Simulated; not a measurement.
System: Te₂Mo.

How it was computed, with an electronic-structure code: relaxed lattice of one prototype by several density functionals, zero stress, symmetry kept, spin-unpolarised plane waves.

- prototype: 3R (MoS2) bulk
- atoms in cell: 3
- periodic directions: 3

What does the calculation give for the volume per atom by functional? The cases: PBE-D3(BJ); r2SCAN+rVV10; PBE-D4.

PBE-D3(BJ) gives 24.297 Å³, PBE-D4 24.416 Å³ and r2SCAN+rVV10 25.799 Å³.

```tsv
functional	volume per atom (Å³)	lattice constant a (Å)	lattice constant c (Å)
PBE-D3(BJ)	24.297	3.507	20.527
r2SCAN+rVV10	25.799	3.547	21.312
PBE-D4	24.416	3.511	20.580
```

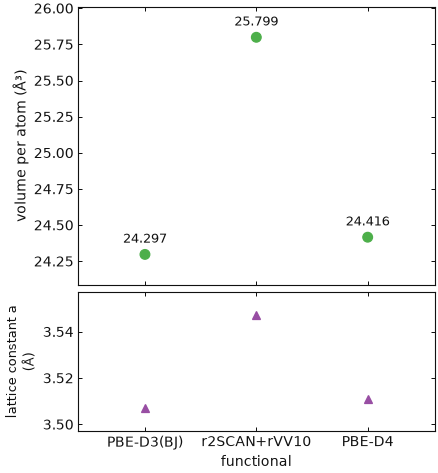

Timing: 3 timed runs behind this (inputs of 3 atoms) took 55 s to 4.1 min of wall time each, on 2 threads of Intel Xeon at 2.5 GHz (Skylake/Cascade Lake). The hosts were shared, so the times are rough. The program was a development build.
